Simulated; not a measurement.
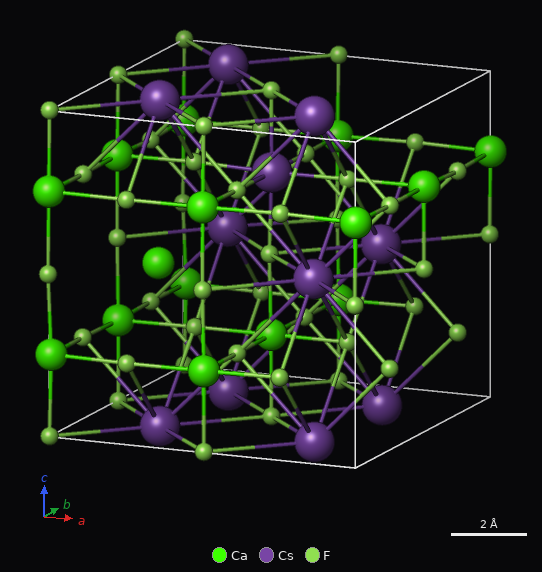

Starting structure of a defect cell of composition Ca$_{8}$Cs$_{8}$F$_{24}$. Style: ball-and-stick. Shown: the cell of the calculation (origin shifted), slightly off an axis.

Level of theory: DFT, PBEsol, PAW, plane waves.

Input file:
```yaml
crystal:
  lattice:
    - [8.988828, 0.000000, 0.000000]
    - [0.000000, 8.988828, 0.000000]
    - [0.000000, 0.000000, 8.988828]
  atoms:
    - { symbol: Ca, position: [0.994711, 0.996534, 0.000303] }
    - { symbol: Ca, position: [0.250712, 0.249859, 0.749907] }
    - { symbol: Ca, position: [0.246655, 0.751844, 0.249200] }
    - { symbol: Ca, position: [0.252690, 0.747540, 0.748170] }
    - { symbol: Ca, position: [0.749004, 0.250774, 0.252071] }
    - { symbol: Ca, position: [0.753066, 0.249811, 0.746396] }
    - { symbol: Ca, position: [0.747883, 0.746460, 0.250980] }
    - { symbol: Ca, position: [0.753577, 0.751987, 0.749871] }
    - { symbol: Cs, position: [0.998894, 0.997481, 0.500344] }
    - { symbol: Cs, position: [0.997707, 0.500448, 0.001696] }
    - { symbol: Cs, position: [0.001987, 0.497969, 0.500110] }
    - { symbol: Cs, position: [0.499707, 0.996311, 0.000103] }
    - { symbol: Cs, position: [0.503019, 0.997562, 0.500026] }
    - { symbol: Cs, position: [0.498348, 0.501044, 0.996110] }
    - { symbol: Cs, position: [0.502969, 0.498881, 0.503079] }
    - { symbol: Cs, position: [0.252198, 0.251428, 0.247792] }
    - { symbol: F, position: [0.245521, 0.249172, 0.997366] }
    - { symbol: F, position: [0.252320, 0.247976, 0.500156] }
    - { symbol: F, position: [0.247969, 0.747721, 0.995729] }
    - { symbol: F, position: [0.251621, 0.749245, 0.499522] }
    - { symbol: F, position: [0.748423, 0.251837, 0.998545] }
    - { symbol: F, position: [0.752534, 0.250236, 0.499043] }
    - { symbol: F, position: [0.744389, 0.747703, 0.996482] }
    - { symbol: F, position: [0.749981, 0.745949, 0.500317] }
    - { symbol: F, position: [0.998287, 0.253796, 0.254904] }
    - { symbol: F, position: [0.002196, 0.249727, 0.749549] }
    - { symbol: F, position: [0.999259, 0.749050, 0.248763] }
    - { symbol: F, position: [0.001302, 0.746299, 0.747340] }
    - { symbol: F, position: [0.501042, 0.247597, 0.251151] }
    - { symbol: F, position: [0.501240, 0.247998, 0.750795] }
    - { symbol: F, position: [0.500749, 0.750547, 0.254356] }
    - { symbol: F, position: [0.500318, 0.745463, 0.752376] }
    - { symbol: F, position: [0.250557, 0.996998, 0.248644] }
    - { symbol: F, position: [0.250087, 0.999723, 0.747524] }
    - { symbol: F, position: [0.254003, 0.499178, 0.251193] }
    - { symbol: F, position: [0.248570, 0.500688, 0.748832] }
    - { symbol: F, position: [0.748590, 0.998408, 0.249210] }
    - { symbol: F, position: [0.747074, 0.999275, 0.747988] }
    - { symbol: F, position: [0.748773, 0.499791, 0.245041] }
    - { symbol: F, position: [0.748544, 0.500829, 0.748827] }
  symmetry: { detect: false }
kpoints:
  mp_grid: { grid: [1, 1, 1], shift: [0.25, 0.25, 0.25] }
hamiltonian:
  xc: pbesol
scf:
  occupations: { method: fermi_dirac, width: 0.01 }
relax:
  f_tol: 0.03
  max_steps: 80
  escape_saddle: false
  adjacent_minimum: "off"
output:
  forces: true
  eigenvalues: true
  populations: true
```

Launched with:
```bash
dft run in.yaml --threads 8 --pin off --max-ram 13300MiB --runs-dir r --events-out ev --progress --plain
```

> Predict the outcome.

F17 moves most: 1.09 Å along [−3 −3 −1]. By element the largest moves are F 1.09 Å, Ca 0.97 Å, Cs 0.52 Å. The cell stays as it was. Near-neighbour distances that change, for instance: Cs14–F17 3.208 → 4.500 Å, Ca1–F25 3.254 → 2.240 Å, Ca1–F17 3.200 → 2.189 Å, Ca1–F33 3.205 → 2.276 Å. New bonds form: Ca1–F17 (3.20 → 2.19 Å), Ca1–F21 (3.19 → 2.42 Å), Ca1–F25 (3.25 → 2.24 Å), Ca1–F27 (3.15 → 2.27 Å). Bonds break: Cs14–F17 (3.21 → 4.50 Å). Among the angles between lasting bonds that change: Ca2–F17–Cs16 177.2° → 116.9°, F29–Cs16–F35 90.5° → 141.3°, Ca3–F35–Cs16 177.6° → 127.0°. Over 13 geometry steps the energy falls by 7.383 eV per cell of the calculation. The largest force component goes from 5.2 to 0.0075 eV/Å. The run took 28 s on 8 threads of Intel(R) Xeon(R) 6975P-C, peak memory 1.3 GiB.

The structure at the end:

```xyz
40
Lattice="8.9888 0.0000 0.0000 0.0000 8.9888 0.0000 0.0000 0.0000 8.9888" Properties=species:S:1:pos:R:3 pbc="T T T"
Ca    8.9536    0.3455    0.9018
Ca    2.2247    2.1643    6.8062
Ca    2.2131    6.8601    2.1868
Ca    2.2648    6.7247    6.7235
Ca    6.7904    2.2874    2.3474
Ca    6.7798    2.1873    6.8282
Ca    6.7707    6.7584    2.1866
Ca    6.7977    6.7618    6.6832
Cs    0.1050    0.0246    4.6280
Cs    8.9416    4.5628    8.8869
Cs    8.9820    4.4377    4.6211
Cs    4.4982    8.8669    8.8824
Cs    4.4791    0.0019    4.4671
Cs    4.6176    4.6838    8.8595
Cs    4.5113    4.5206    4.6210
Cs    2.5184    2.6567    2.0021
F     1.3990    1.5411    8.7490
F     2.5364    2.3166    4.6940
F     2.4565    6.6830    8.9478
F     2.2531    6.7426    4.4651
F     7.2719    1.8792    0.0741
F     6.5767    2.3322    4.5779
F     6.6264    6.7612    8.9217
F     6.8668    6.6829    4.4258
F     8.9124    1.9944    2.4167
F     8.9677    2.2955    6.4750
F     8.9266    7.1790    1.6086
F     0.0315    6.6940    6.7214
F     4.8513    1.5780    2.0656
F     4.5152    2.2863    7.1556
F     4.4971    6.7281    2.2562
F     4.5399    6.6473    6.6321
F     1.8485    8.9768    2.1289
F     2.4288    8.9253    6.5836
F     1.3316    4.9557    2.3083
F     2.2819    4.4482    6.9171
F     7.0768    8.9760    2.2282
F     6.6808    8.9704    6.6272
F     6.6827    4.5046    2.1375
F     6.7150    4.4735    6.8233
```

The end point in the same view:

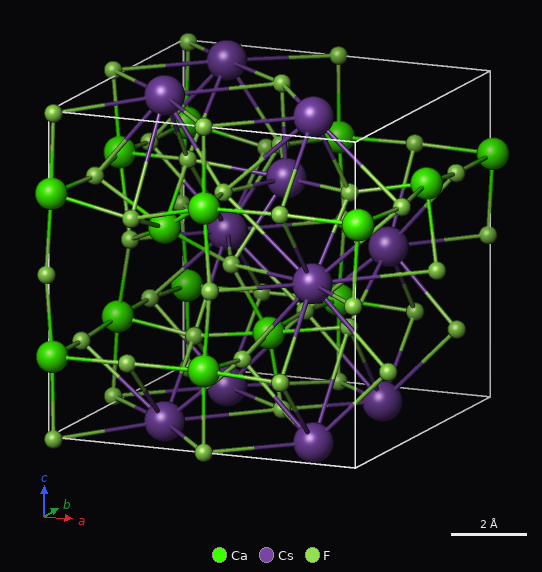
